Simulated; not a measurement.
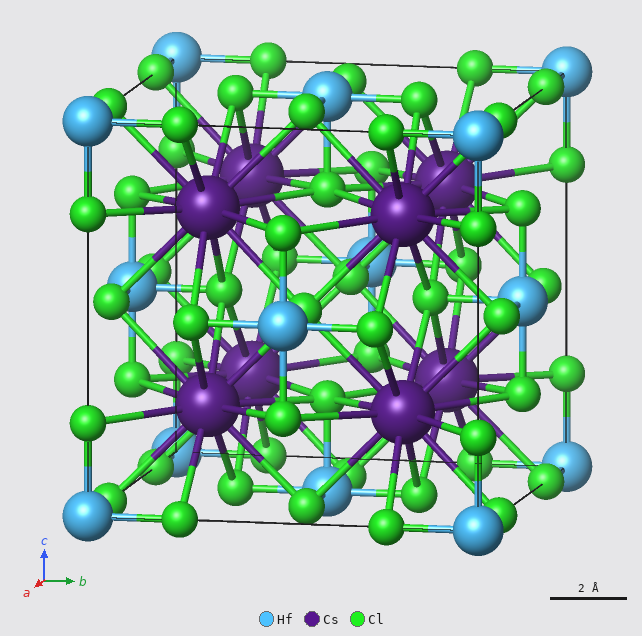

An orthographic ball-and-stick view of the structure, slightly off an axis. The edges of the conventional unit cell are marked. Cell: a = 10.62 Å, b = 10.62 Å, c = 10.62 Å, α = 90.00°, β = 90.00°, γ = 90.00°.

The geometry is that of a generated cell, made by putting these elements into a known structure type (the compound may or may not exist in this form), without relaxation. A calculation with the program used it as input.

> What can be read from this drawing?

It has the composition Cs2HfCl6. The atoms follow space group Fm-3m (No. 225); the Bravais lattice is face-centred cubic. One cell contains 8 Cs, 4 Hf, 24 Cl, 36 atoms in all. Hf bonds to six Cl in an octahedral arrangement at about 2.5 Å. About every Cs there are twelve Cl in a cuboctahedral arrangement at about 3.8 Å. Each Cl is bonded to four Cs and one Hf in a distorted square pyramidal arrangement (about 3.8 Å to Cs, 2.5 Å to Hf). With all bonds counted the structure is a three-dimensional framework. Leaving out the bonds to Cs, what remains is separate HfCl6 groups.

Run with DFT, PAW plane waves, PBE and these settings: an energy cutoff of 420 eV, k-points about 0.26 Å⁻¹ apart, cold smearing of 0.047 eV, no spin polarisation.

> What is the band gap, if any?

An insulator at this level, with a gap of 4.11 eV on the k-mesh.

> How charged are the atoms, by the Bader scheme?

Cs +0.88 e; Hf +2.40 e; Cl -0.69 e.

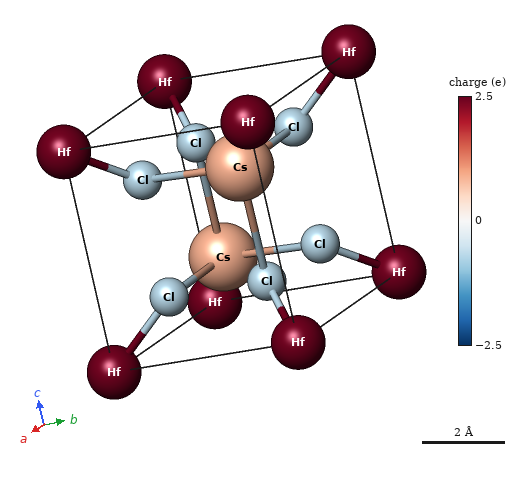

The atoms coloured by those charges. The run's cell of 9 atoms is drawn, so axes and origin can differ from the first picture.

> Is this an equilibrium geometry for the method given?

No. The largest force is 0.33 eV/Å, on Cl. The pressure is -0.4 GPa, so the cell would contract.

The run behind this (9 atoms in its input) took 88 s on one thread (processor not recorded). The program was a development build.
